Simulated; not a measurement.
Co (Fd-3m, No. 227): the geometry relaxed with DFT, RPBE, plane waves (420 eV) with PAW, scalar-relativistic; the starting structure was generated, so it need not be a known form of this composition.

```
Co
1.0
     5.13908    0.00000    0.00000
     0.00000    5.13908    0.00000
     0.00000    0.00000    5.13908
Co
8
Direct
  0.75000 0.75000 0.75000
  0.00000 0.50000 0.00000
  0.75000 0.25000 0.25000
  0.00000 0.00000 0.50000
  0.25000 0.75000 0.25000
  0.50000 0.50000 0.50000
  0.25000 0.25000 0.75000
  0.50000 0.00000 0.00000
```

**What will a dark-field STEM-like image along [111] show? Simulated incoherent Z contrast: every atom adds Z^1.7 spread by a probe of 1.30 Å full width; channelling and multiple scattering are left out. The probe carries 15 % of its weight in a tail 2.5 times as wide. Shot noise was added.**

The columns repeat on a hexagonal net with a repeat of 2.10 Å (plane group p6mm). All columns are alike (Co). The shortest distance between visible columns is 2.10 Å in projection. Along the beam the structure repeats every 8.90 Å (by the cell; the image doesn't show it).

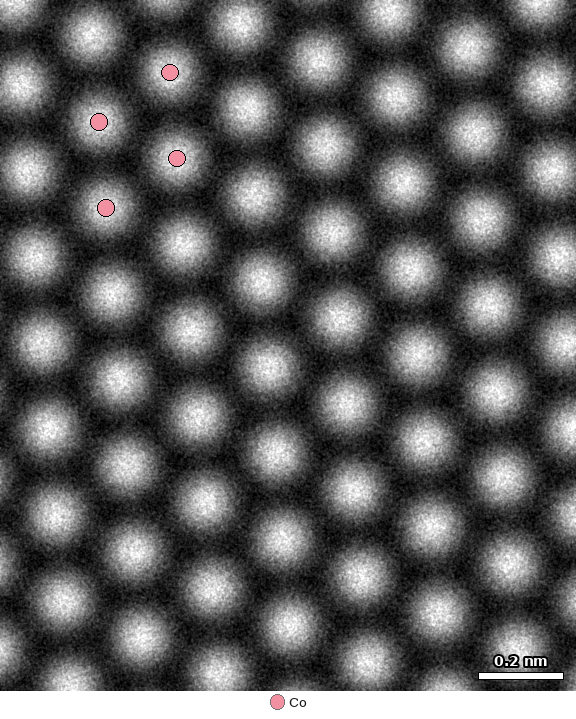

The simulated image, with the columns of the model marked in one corner.

The RPBE relaxation behind this (2 atoms in its input) took 1.7 min (wall time) on 2 threads of Intel Xeon Platinum 8175M (Skylake/Cascade Lake). The host was shared, and the program was a development build.
